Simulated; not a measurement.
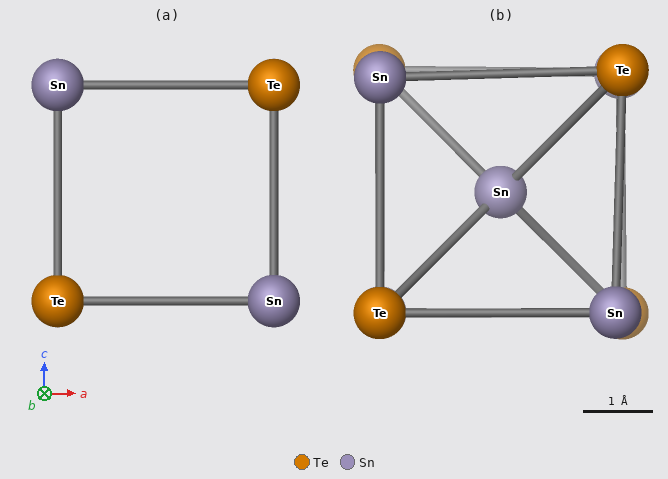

Left: perfect SnTe. Right: the same region with one point defect, after relaxing the atoms in a supercell of 64 sites. The picture is a ball-and-stick view of the atoms within 4.6 Å of one point, in a slice 4.2 Å thick across the line of sight, seen along the b axis.

Theory: DFT, PBEsol, PAW, plane waves. (plane-wave cutoff 420 eV; k-point mesh 1 × 1 × 1; mesh shifted by (0.25, 0.25, 0.25); collinear spin) Fermi-Dirac smearing of 0.01 eV. The axes drawn are those of the host's conventional cell.

> What kind of defect was made?

An extra tin atom is put between the host's atoms (an interstitial).

The charge state of the cell is 0.

> How does the lattice respond?

The Sn atom starts at a place that has, in the undisturbed host, about 4 Sn at 2.72 Å, 4 Te at 2.72 Å around it and ends with 4 Sn at 2.99 to 3.01 Å, 4 Te at 3.05 to 3.07 Å. Of the host's atoms, a tellurium atom moves furthest from its site, by 0.36 Å. The cell's net moment is 1.93 μB.

Timing: the PBEsol relaxation behind this (65 atoms in its input) took 20 s (wall time) on one NVIDIA GB200 GPU, with 8 threads of Arm Neoverse V2. The machine was shared, so the time is rough. The program was a development build.
